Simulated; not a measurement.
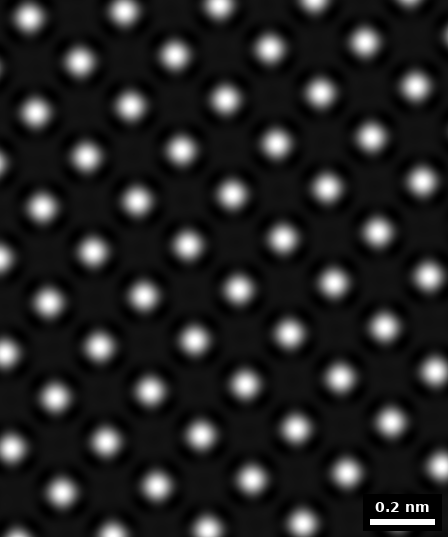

HRTEM-like image of Ta (Fm-3m, No. 225). Simulated in the weak-phase-object approximation with neutral-atom potentials: 300 kV, Cs = −20 µm, defocus +75 Å (negative is underfocus), defocus spread 8 Å, aperture 1.36 1/Å. Model: the end point of a relaxation with DFT r2SCAN, scalar-relativistic, plane waves, PAW; the starting structure was generated, so it need not be a known form of this composition.

```cif
data_structure
_symmetry_space_group_name_H-M 'Fm-3m'
_symmetry_Int_Tables_number 225
_cell_length_a 4.2079
_cell_length_b 4.2079
_cell_length_c 4.2079
_cell_angle_alpha 90.000
_cell_angle_beta 90.000
_cell_angle_gamma 90.000
_cell_volume 74.51
loop_
_atom_site_label
_atom_site_type_symbol
_atom_site_symmetry_multiplicity
_atom_site_Wyckoff_symbol
_atom_site_fract_x
_atom_site_fract_y
_atom_site_fract_z
_atom_site_occupancy
Ta1 Ta 4 a 0.00000 0.00000 0.00000 1
```

**Which beam direction gives this image, [001], [211], [111] or [110]? (Directions equivalent by symmetry count as one.)**

[001]. The projected cells are 2.10 × 2.10 Å, 90° for [001]; 1.49 × 2.43 Å, 90° for [211]; 1.72 × 1.72 Å, 120° for [111]; 2.58 × 2.58 Å, 109° for [110], and the image repeats as the [001] one does.

The r2SCAN cell relaxation behind this needed 35 s (wall time) on one thread (processor not recorded). The program was a development build.
